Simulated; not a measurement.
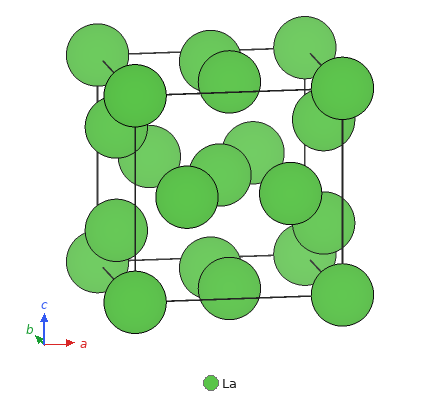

The structure; the drawing may span several cells.

Structure (in its standard cell), the end point of a relaxation with the program, DFT, PBEsol, plane waves (420 eV) with PAW, scalar-relativistic; the starting structure was generated, so it need not be a known form of this composition:

```
La
1.0
     6.46346    0.00000    0.00000
     0.00000    6.46346    0.00000
     0.00000    0.00000    6.46346
La
8
Direct
  0.00000 0.00000 0.00000
  0.50000 0.50000 0.50000
  0.25000 0.00000 0.50000
  0.75000 0.00000 0.50000
  0.50000 0.25000 0.00000
  0.50000 0.75000 0.00000
  0.00000 0.50000 0.25000
  0.00000 0.50000 0.75000
```

### What does the kinematic electron diffraction pattern along [221] look like at 80 kV (B = 0.5 Å²)?

The spots form a centred rectangular net whose two shortest vectors correspond to d = 4.57 Å and 2.89 Å, 71.6° apart. They are 1 -1 0 (itself too weak to see) and 1 0 -2. The pattern has symmetry 2mm. A glide plane extinguishes reflections such as 1 -2 2, 2 -1 -2, 2 -3 2; reflections such as 1 2 -6, 2 -5 6 are allowed by the space group but vanish because the atoms sit on special positions; reflections such as 1 -1 0, 2 -2 0, 1 1 -4 are allowed by the space group alone, but for these atoms absent or too weak to see.

Strongest reflections with d > 1.04 Å, one of each family (|F|² from tabulated Gaussian fits of the electron scattering factors, times a small damping for the curvature of the Ewald sphere):

```csv
hkl,d (Å),I (strongest = 100)
1 0 -2,2.891,100
4 -4 0,1.143,47
2 0 -4,1.445,23
4 -3 -2,1.200,14
4 -2 -4,1.077,10
```

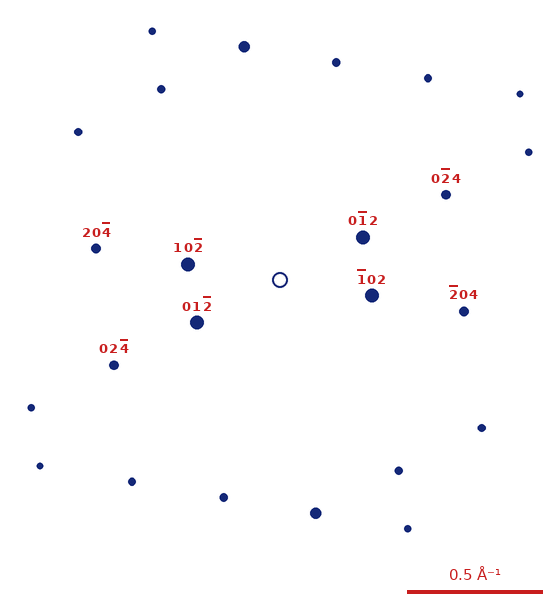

Calculated pattern, seen from the source side with [221] pointing towards the source.

Run time: the PBEsol relaxation behind this (8 atoms in its input) needed 18 s of wall time on 4 threads of Arm Neoverse V1, with a peak memory of 0.88 GiB. The command was `dft run input.yaml --threads 4 --pin off --max-ram 8192MiB --backend cpu --events-out ev --progress --plain --runs-dir out`. The host was shared, so the time is rough. The program was a development build.
